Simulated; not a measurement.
## Run report: BN, geometry relaxation (part 3 of 3)

Continued. System: BN (P-6m2, 4 atoms in the cell). Method: DFT PBE, scalar-relativistic, plane waves, PAW, no spin polarisation; cutoff 420 eV, 12×12×4 k-mesh, Gaussian smearing of 0.02 eV. The structure was made by a generator, so it may or may not be a known phase.

Geometry of the input (Å; fractional positions):
```
2.5121  0.0000  0.0000
-1.2561  2.1756  0.0000
0.0000  0.0000  7.8552
B  0.0000  0.0000  0.5000
B  0.3333  0.6667  0.0000
N  0.3333  0.6667  0.5000
N  0.6667  0.3333  0.0000
```

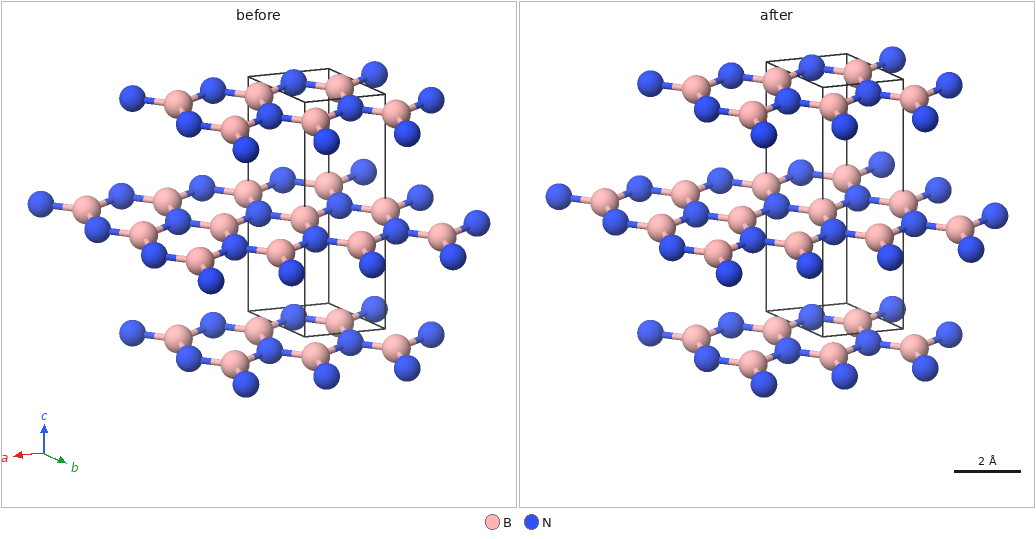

*Before (left) and after (right) the relaxation, at one scale (ball-and-stick view of the cell of the calculation, repeated 3 × 2 × 1, with bonded neighbours outside it, seen at an oblique angle).*

After 8 geometry steps the energy has fallen by 1.2 meV per cell of the calculation. All forces vanish by symmetry, so only the cell relaxes. The pressure goes from 0.09 to 0.01 GPa. 4 further SCFs at an unchanged geometry re-selected the plane-wave basis for the new cell. No atom moves by more than 0.005 Å relative to the cell. Cell: a = b stay at 2.512 Å, c 7.855 → 8.352 Å (+6.3 %). Volume +6.3 %. The space group stays P-6m2 (No. 187). The energy change given includes the shifts at the re-selections in mid-walk, which come without any move. A last SCF at the same geometry on a re-selected plane-wave basis shifts the energy by −1.1 meV per cell of the calculation.

```
basis re-selected at this cell: Δ(F+E_penalty+E_count) = -1.136e-3 eV, ΔP = +0.009 GPa vs the last step (what re-selecting the basis moved, of the pressure what is left beyond the Pulay correction that the steps carried, after the strain that the cell walked since its last selection, with what the two solves' SCF thresholds leave and, on support functions, any second-order correction that the steps lacked; it is no measure of the basis error at this ecutwfc). This SCF's stress stands 4.67e-2 GPa from its target on what of the cell is left free (relax.cell.stress_tol is 5.00e-2 GPa) and its largest allowed force component is 3.33e-16 eV/Å (relax.f_tol is 1.00e-2 eV/Å): within both
SCF converged after 5 iterations
Free energy (F): -1084.860699 eV
Harris-Foulkes:  -1084.860699 eV  (|F-HF|=4.55e-13)
Internal energy: -1084.860699 eV  (E = F + TS)
E sigma→0 (E₀):  -1084.860699 eV
Fermi energy:    4.746642 eV
--- Per-component energies (eV) ---
  E_band       = -72.998681
  E_kinetic    = 365.511898
  E_local      = -958.448981  (includes V_loc(G=0)·N_el)
  E_nonlocal   = 115.412514
  E_hartree    = 339.147870
  E_xc         = -184.006775
  E_vxc        = -228.223669  (∫ρ·V_xc dr)
  E_paw        = -413.512109  (= ΣΔE_a)
  E_vpaw       = -45.546358  (= ΣTr[D̂ρ^β])
  E_aug_tail   = 0.000199  (compensation charges beyond the density's cutoff)
  E_ewald      = -348.965316
  E_smearing   = -0.000000  (= −TS)
  E_closure    = 0.000000  (closes the sum)
  Σ components = -1084.860699   (vs F -1084.860699, Δ=0.00e0)
--- Forces (eV/Å), atoms counted from 1 ---
  atom   1  B      0.00000000    -0.00000000     0.00000000
  atom   2  B      0.00000000    -0.00000000     0.00000000
  atom   3  N      0.00000000     0.00000000     0.00000000
  atom   4  N      0.00000000     0.00000000     0.00000000
  max |Σ_I F_I| component: 1.04e-15 eV/Å
--- Stress (GPa, compression-positive) ---
       -0.010384       0.000000       0.000000
       -0.000000      -0.010384       0.000000
        0.000000       0.000000       0.046749
  P = ⅓ Tr σ = 0.0087 GPa (0.087 kbar)
--- Band table (eV; the first three rows and the last of 57) ---
  k-point 0: bands = ["-15.0811", "-15.0396", "-2.9398", "-2.3423", "1.1949", "1.1949", "1.2050", "1.2050", "6.9396", "10.2949", "12.6035", "14.0806"]
  k-point 1: bands = ["-15.0755", "-15.0454", "-2.8599", "-2.4390", "1.1947", "1.1947", "1.2048", "1.2048", "7.2852", "9.4774", "13.2855", "14.0816"]
  k-point 2: bands = ["-15.0653", "-15.0557", "-2.6619", "-2.6528", "1.1945", "1.1945", "1.2045", "1.2045", "8.2212", "8.2243", "14.0827", "14.0827"]
  k-point 56: bands = ["-11.4381", "-11.4280", "-5.3122", "-5.3030", "-4.6085", "-4.5988", "2.5427", "2.5536", "7.2035", "7.2104", "14.4265", "14.7157"]
--- Relaxed structure (9 steps of the walk, 9 accepted, 5 SCFs on fresh bases) ---
  F+E_penalty+E_count = -1084.86069899 eV   max|allowed force component| = 3.331e-16 eV/Å   (the final SCF, on the basis selected at the relaxed cell)
  cell:  # Å, volume = 45.6464 Å³
    - [2.5121490622764284, 1.1975010488428783e-33, 0.0]
    - [-1.2560745311382142, 2.175584906024643, 0.0]
    - [0.0, 0.0, 8.351896705467645]
  atoms:
    - { symbol: B, position: [-1.8503717076008893e-17, -2.3129646347434446e-17, 0.5] }
    - { symbol: B, position: [0.3333333333333333, 0.6666666666666666, 0.0] }
    - { symbol: N, position: [0.3333333333333333, 0.6666666666666666, 0.5] }
    - { symbol: N, position: [0.6666666666666667, 0.3333333333333333, 0.0] }
```

Trajectory as extended XYZ (Å, eV, eV/Å), 14 frames, from step=1 to step=14
```
4
Lattice="2.5121 0.0000 0.0000 -1.2561 2.1756 0.0000 0.0000 0.0000 7.8552" Properties=species:S:1:pos:R:3:forces:R:3 step=1 energy=-1084.85837 pressure_GPa=0.09
B     0.0000    0.0000    3.9276    0.0000   0.0000   0.0000
B     0.0000    1.4504    0.0000    0.0000   0.0000   0.0000
N     0.0000    1.4504    3.9276    0.0000   0.0000   0.0000
N     1.2561    0.7252    0.0000    0.0000   0.0000   0.0000
4
Lattice="2.5121 0.0000 0.0000 -1.2561 2.1755 0.0000 0.0000 0.0000 7.9002" Properties=species:S:1:pos:R:3:forces:R:3 step=2 energy=-1084.85785 pressure_GPa=0.05
B     0.0000    0.0000    3.9501    0.0000   0.0000   0.0000
B     0.0000    1.4504    0.0000    0.0000   0.0000   0.0000
N     0.0000    1.4504    3.9501    0.0000   0.0000   0.0000
N     1.2561    0.7252    0.0000    0.0000   0.0000   0.0000
4
Lattice="2.5120 0.0000 0.0000 -1.2560 2.1755 0.0000 0.0000 0.0000 7.9891" Properties=species:S:1:pos:R:3:forces:R:3 step=3 energy=-1084.85645 pressure_GPa=-0.02
B     0.0000    0.0000    3.9945    0.0000   0.0000   0.0000
B     0.0000    1.4503    0.0000    0.0000   0.0000   0.0000
N     0.0000    1.4503    3.9945    0.0000   0.0000   0.0000
N     1.2560    0.7252    0.0000    0.0000   0.0000   0.0000
4
Lattice="2.5120 0.0000 0.0000 -1.2560 2.1755 0.0000 0.0000 0.0000 7.9891" Properties=species:S:1:pos:R:3:forces:R:3 step=4 energy=-1084.85933 pressure_GPa=0.08
B     0.0000    0.0000    3.9945    0.0000   0.0000   0.0000
B     0.0000    1.4503    0.0000    0.0000   0.0000   0.0000
N     0.0000    1.4503    3.9945    0.0000   0.0000   0.0000
N     1.2560    0.7252    0.0000    0.0000   0.0000   0.0000
4
Lattice="2.5120 0.0000 0.0000 -1.2560 2.1754 0.0000 0.0000 0.0000 8.0792" Properties=species:S:1:pos:R:3:forces:R:3 step=5 energy=-1084.85797 pressure_GPa=0.05
B     0.0000    0.0000    4.0396    0.0000   0.0000   0.0000
B     0.0000    1.4503    0.0000    0.0000   0.0000   0.0000
N     0.0000    1.4503    4.0396    0.0000   0.0000   0.0000
N     1.2560    0.7251    0.0000    0.0000   0.0000   0.0000
4
Lattice="2.5121 0.0000 0.0000 -1.2560 2.1755 0.0000 0.0000 0.0000 8.1161" Properties=species:S:1:pos:R:3:forces:R:3 step=6 energy=-1084.85727 pressure_GPa=0.01
B     0.0000    0.0000    4.0580    0.0000   0.0000   0.0000
B     0.0000    1.4503    0.0000    0.0000   0.0000   0.0000
N     0.0000    1.4503    4.0580    0.0000   0.0000   0.0000
N     1.2560    0.7252    0.0000    0.0000   0.0000   0.0000
4
Lattice="2.5121 0.0000 0.0000 -1.2560 2.1755 0.0000 0.0000 0.0000 8.1161" Properties=species:S:1:pos:R:3:forces:R:3 step=7 energy=-1084.86000 pressure_GPa=0.06
B     0.0000    0.0000    4.0580    0.0000   0.0000   0.0000
B     0.0000    1.4503    0.0000    0.0000   0.0000   0.0000
N     0.0000    1.4503    4.0580    0.0000   0.0000   0.0000
N     1.2560    0.7252    0.0000    0.0000   0.0000   0.0000
4
Lattice="2.5121 0.0000 0.0000 -1.2561 2.1756 0.0000 0.0000 0.0000 8.1980" Properties=species:S:1:pos:R:3:forces:R:3 step=8 energy=-1084.85864 pressure_GPa=0.01
B     0.0000    0.0000    4.0990    0.0000   0.0000   0.0000
B     0.0000    1.4504    0.0000    0.0000   0.0000   0.0000
N     0.0000    1.4504    4.0990    0.0000   0.0000   0.0000
N     1.2561    0.7252    0.0000    0.0000   0.0000   0.0000
4
Lattice="2.5122 0.0000 0.0000 -1.2561 2.1756 0.0000 0.0000 0.0000 8.2219" Properties=species:S:1:pos:R:3:forces:R:3 step=9 energy=-1084.85817 pressure_GPa=-0.00
B     0.0000    0.0000    4.1109    0.0000   0.0000   0.0000
B     0.0000    1.4504    0.0000    0.0000   0.0000   0.0000
N     0.0000    1.4504    4.1109    0.0000   0.0000   0.0000
N     1.2561    0.7252    0.0000    0.0000   0.0000   0.0000
4
Lattice="2.5122 0.0000 0.0000 -1.2561 2.1756 0.0000 0.0000 0.0000 8.2219" Properties=species:S:1:pos:R:3:forces:R:3 step=10 energy=-1084.86046 pressure_GPa=0.02
B     0.0000    0.0000    4.1109    0.0000   0.0000   0.0000
B     0.0000    1.4504    0.0000    0.0000   0.0000   0.0000
N     0.0000    1.4504    4.1109    0.0000   0.0000   0.0000
N     1.2561    0.7252    0.0000    0.0000   0.0000   0.0000
4
Lattice="2.5122 0.0000 0.0000 -1.2561 2.1756 0.0000 0.0000 0.0000 8.2912" Properties=species:S:1:pos:R:3:forces:R:3 step=11 energy=-1084.85928 pressure_GPa=-0.00
B     0.0000    0.0000    4.1456    0.0000   0.0000   0.0000
B     0.0000    1.4504    0.0000    0.0000   0.0000   0.0000
N     0.0000    1.4504    4.1456    0.0000   0.0000   0.0000
N     1.2561    0.7252    0.0000    0.0000   0.0000   0.0000
4
Lattice="2.5122 0.0000 0.0000 -1.2561 2.1756 0.0000 0.0000 0.0000 8.2912" Properties=species:S:1:pos:R:3:forces:R:3 step=12 energy=-1084.86061 pressure_GPa=0.01
B     0.0000    0.0000    4.1456    0.0000   0.0000   0.0000
B     0.0000    1.4504    0.0000    0.0000   0.0000   0.0000
N     0.0000    1.4504    4.1456    0.0000   0.0000   0.0000
N     1.2561    0.7252    0.0000    0.0000   0.0000   0.0000
4
Lattice="2.5121 0.0000 0.0000 -1.2561 2.1756 0.0000 0.0000 0.0000 8.3519" Properties=species:S:1:pos:R:3:forces:R:3 step=13 energy=-1084.85956 pressure_GPa=-0.00
B     0.0000    0.0000    4.1759    0.0000   0.0000   0.0000
B     0.0000    1.4504    0.0000    0.0000   0.0000   0.0000
N     0.0000    1.4504    4.1759    0.0000   0.0000   0.0000
N     1.2561    0.7252    0.0000    0.0000   0.0000   0.0000
4
Lattice="2.5121 0.0000 0.0000 -1.2561 2.1756 0.0000 0.0000 0.0000 8.3519" Properties=species:S:1:pos:R:3:forces:R:3 step=14 energy=-1084.86070 pressure_GPa=0.01
B     0.0000    0.0000    4.1759    0.0000   0.0000   0.0000
B     0.0000    1.4504    0.0000    0.0000   0.0000   0.0000
N     0.0000    1.4504    4.1759    0.0000   0.0000   0.0000
N     1.2561    0.7252    0.0000    0.0000   0.0000   0.0000
```

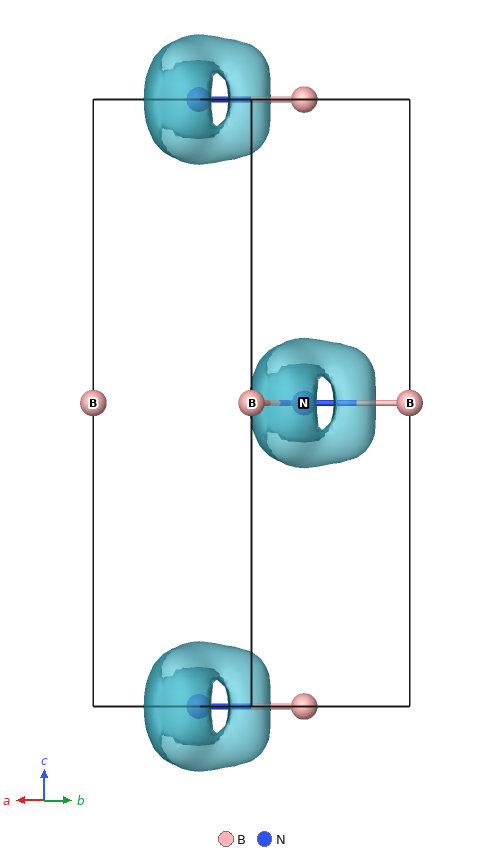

*Isosurface of the electron localisation function at 0.75 (cyan), seen along [110]. Core shells and regions of very low density are left out. Sticks mark near contacts. The outline is the cell set on symmetry axes.*

Values along some short contacts: B–N (1.45 Å): the ELF peaks at about 0.95 between the atoms (a polar covalent bond). The plotted fields are those of the smooth pseudo-waves, so they aren't physical inside the PAW spheres.

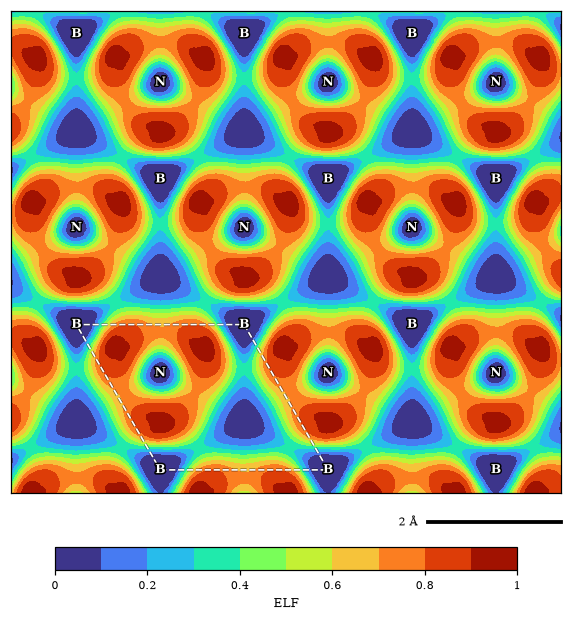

*Electron localisation function on the (001) plane of the conventional cell.*

Atoms in the plane: B and N.

Key numbers

```json
{"quantity": "outcome", "value": "converged"}
{"quantity": "space group (tolerance 0.01 Å)", "value": "P-6m2 (187)"}
{"quantity": "electrons treated", "value": "16"}
{"quantity": "free energy", "value": "−1084.8607 eV"}
{"quantity": "Fermi energy", "value": "4.747 eV"}
{"quantity": "gap on the k-point mesh", "value": "4.39 eV"}
{"quantity": "pressure", "value": "0.01 GPa"}
{"quantity": "final volume", "value": "45.65 Å³"}
{"quantity": "largest force (length of the vector) at the end", "value": "under 0.001 eV/Å"}
{"quantity": "final cell", "value": "a = 2.512 Å, b = 2.512 Å, c = 8.352 Å, α = 90.00°, β = 90.00°, γ = 120.00°"}
{"quantity": "wall time", "value": "43 s"}
{"quantity": "peak memory", "value": "0.37 GiB"}
```

Hardware: one thread of Intel Xeon at 2.7 GHz. The host was shared, and the program was a development build.
